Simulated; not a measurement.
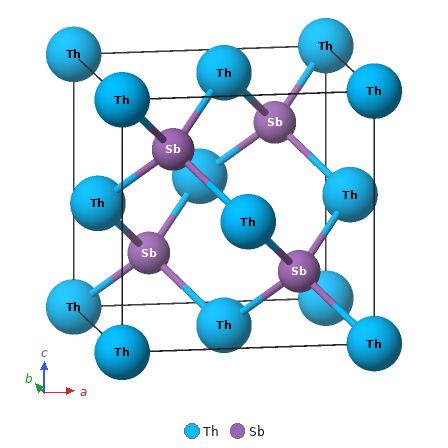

System: ThSb, space group F-43m (No. 216) (cell built by us, not taken from a database). The picture shows the conventional cell.

Structure:
```yaml
crystal:
  lattice:
    - [0.00000, 3.49727, 3.49727]
    - [3.49727, 0.00000, 3.49727]
    - [3.49727, 3.49727, 0.00000]
  atoms:
    - { symbol: Th, position: [0.00000, 0.00000, 0.00000] }
    - { symbol: Sb, position: [0.25000, 0.25000, 0.25000] }
```

One of the inputs:
```
crystal:
  lattice:
    - [0.0, 3.4972745808, 3.4972745808]
    - [3.4972745808, 0.0, 3.4972745808]
    - [3.4972745808, 3.4972745808, 0.0]
  atoms:
    - { symbol: Th, position: [0.0, 0.0, 0.0] }
    - { symbol: Sb, position: [0.25, 0.25, 0.25] }
basis:
  ecutwfc: 420
  ecutrho_ratio: 4
kpoints:
  mp_grid: { grid: [8, 8, 8] }
  band_path:
    path:
      - [[0.0, 0.0, 0.0], [-0.5, -0.5, 0.0], [-0.375, -0.375, 0.25]]
      - [[-0.375, 0.0, 0.375], [0.0, 0.0, 0.0], [0.0, 0.0, 0.5], [-0.5, -0.25, 0.25], [-0.5, -0.5, 0.0]]
    npoints: 14
hamiltonian:
  xc: pbesol
scf:
  occupations: { method: gaussian, width: 0.05 }
  n_extra_bands: 12
output:
  forces: true
  stress: true
  eigenvalues: true
  populations: true
  hubbard: { sites: [{ species: Th, l: f }] }
  dos: { projected: true, de: 0.02, nscf_kmesh: { grid: [12, 12, 12] } }
  bader: false
  write_density: true
  write_potential: true
  elf: true
  volumetric_format: npy
```

Launched with:
```bash
dft run input.yaml --threads 4 --pin off --max-ram 4096MiB --backend cpu --events-out ev --progress --plain --runs-dir out
```

Calculation: plane-wave density functional theory, PAW datasets, Gaussian smearing 0.05 eV: equation of state, the given cell scaled in volume with shape and atoms relaxed at each volume (as far as symmetry leaves them free); third-order Birch-Murnaghan fit. Level: PBEsol, no spin polarisation.

PAW set soft_2; wave cutoff 420 eV; k mesh 8×8×8.

V(given) is 42.77 Å³/atom.

Describe the result: the energy above the given cell and pressure against V/V(given). The V/V(given) takes the values 0.96, 0.98, 1.00, 1.02, 1.04.

A third-order Birch–Murnaghan fit gives V0 = 42.77 Å³/atom, B0 = 50.9 GPa and B′ = 4.2. The energy above the given cell is 11.65 meV/atom at V/V(given) 0.96 and 10.19 meV/atom at 1.04; the lowest computed point is at V/V(given) 1.00 (0.00 meV/atom), and no other minimum shows. The pressure falls from 2.265 GPa at V/V(given) 0.96 to −1.839 GPa at 1.04, and changes sign near 1.00. The solid is metallic at every point.

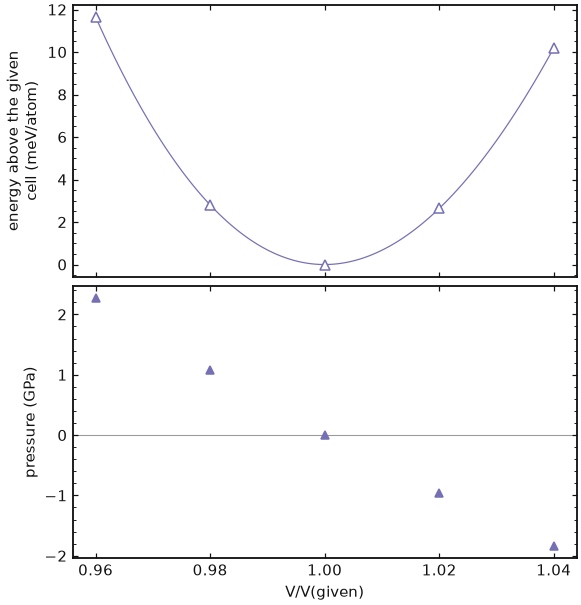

Timing: 5 of the runs behind this (PBEsol single point; inputs of 2 atoms) took 2.6 to 14 s of wall time each (median 3.6 s), on 4 threads of Arm Neoverse N1. The hosts were shared, so the times are rough. The program was a development build.
